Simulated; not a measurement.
Consider NiGe.

Input file:

```
crystal:
  lattice:
    - [1.506893814, 1.506893814, 3.5312425042]
    - [1.506893814, 3.5312425042, 1.506893814]
    - [7.0624850084, 3.0137876279, 3.0137876279]
  atoms:
    - { symbol: Ni, position: [0.0, 1.0, 0.0], spin: 1.0 }
    - { symbol: Ge, position: [0.5, 0.5, 0.25] }
    - { symbol: Ni, position: [0.0, 1.0, 0.5], spin: -1.0 }
    - { symbol: Ge, position: [0.5, 0.5, 0.75] }
basis:
  ecutwfc: 420
kpoints:
  mp_grid: { grid: [18, 18, 9] }
hamiltonian:
  xc: pbe
scf:
  occupations: { method: gaussian, width: 0.1 }
  lower_state_search: "off"
output:
  forces: true
  stress: true
  eigenvalues: true
  populations: true
  write_density: true
  write_potential: true
  elf: true
  volumetric_format: npy
magnetization:
  spin_polarized: true
```

Launched as:

```sh
dft run input.yaml --threads 1 --pin off --max-ram 2560MiB --backend cpu --events-out ev --progress --plain --runs-dir out
```

Below, planes, directions and counts refer to the calculation cell with its axes reversed (a = 4.12 Å, b = 4.12 Å, c = 8.25 Å, α = 40.62°, β = 40.62°, γ = 40.62°).

Space group R-3m (the run itself found C2/m); started from the CuPt (L1_1) prototype, which need not be the ambient phase; the program warned that a starting moment wasn't kept; spin-polarised, but the moments vanished.

Computed with DFT PBE, scalar-relativistic, plane waves, PAW.

Question: What will maps of the electron localisation function show?

Answer: Ni–Ge (2.51 Å): the ELF is about 0.40 at the midpoint.

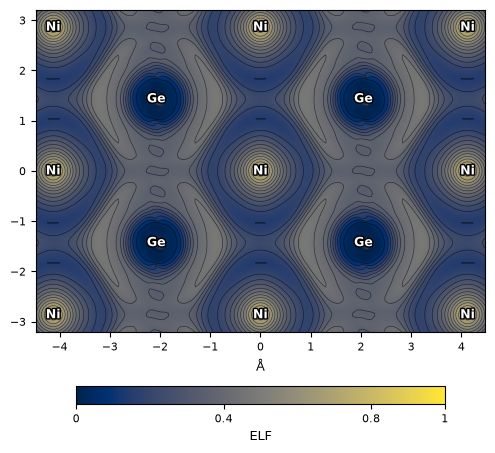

Computed electron localisation function on the (110) plane of the calculation cell with its axes reversed. 

Core electrons are frozen (PAW), and the valence fields are smoothed inside the atomic spheres.

Timing: the PBE single point behind this (4 atoms in its input) needed 3 min of wall time on one thread of Intel Xeon at 2.7 GHz, with a peak memory of 1.8 GiB. The host was shared, so the time is rough. The program was a development build.
